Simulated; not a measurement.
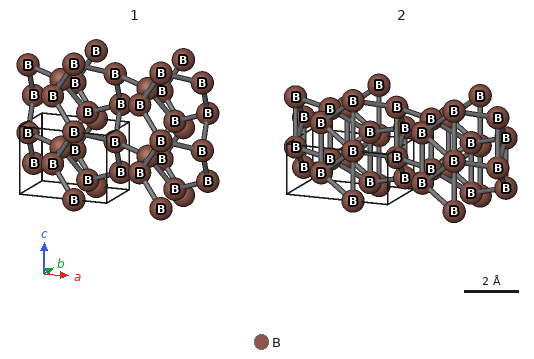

Two geometries of crystalline B (a generated structure, set up in P6_122) (coarse preliminary run), drawn at one scale. One is the start of a relaxation, the other its converged end. A ball-and-stick model of the cell of the calculation, repeated 2 × 1 × 2 with one cell outlined, seen slightly off an axis.

The calculation used an electronic-structure code, DFT PBE, scalar-relativistic, plane waves, PAW. Set-up: plane-wave cutoff 420 eV; k-point mesh 6 × 6 × 6; occupations gaussian; smearing width 0.1 eV; no spin polarisation; cell and atoms relaxed; force threshold 0.04 eV/Å; at most 70 steps.

Question: Which one is relaxed?

Answer: Structure 2 is the relaxed one. After 13 accepted moves (15 points after the start) the energy has fallen by 3.926 eV per cell of the calculation. The largest force component goes from 1.7 to 0.012 eV/Å. Pressure: 36.66 GPa at the start and 0.18 GPa at the end. At 2 points the geometry stayed and the basis and grid were re-selected for the new cell (energy shift of 80.5 meV per cell of the calculation at most each time). The largest moves relative to the cell, 0.17 Å, are those of B atoms. The drawn cell changes as follows: a = b 4.344 → 5.042 Å (+16.1 %), c 2.562 → 1.895 Å (−26.0 %); the volume changes by −0.4 %. Some distances before and after: B–B 2.562 → 1.895 Å, B–B 2.692 → 2.342 Å, B–B 1.666 → 1.845 Å, B–B 1.694 → 1.758 Å. Bond angles that change, for instance: B–B–B 100.5° → 61.8°, B–B–B 96.6° → 109.3°. The space group stays P6_122 (No. 178). The run took 31 s on 1 thread of Arm Neoverse V2 (shared host), peak memory 0.29 GiB.

Limits of the set-up: the k-point mesh may be coarse for a cell with partly filled bands.
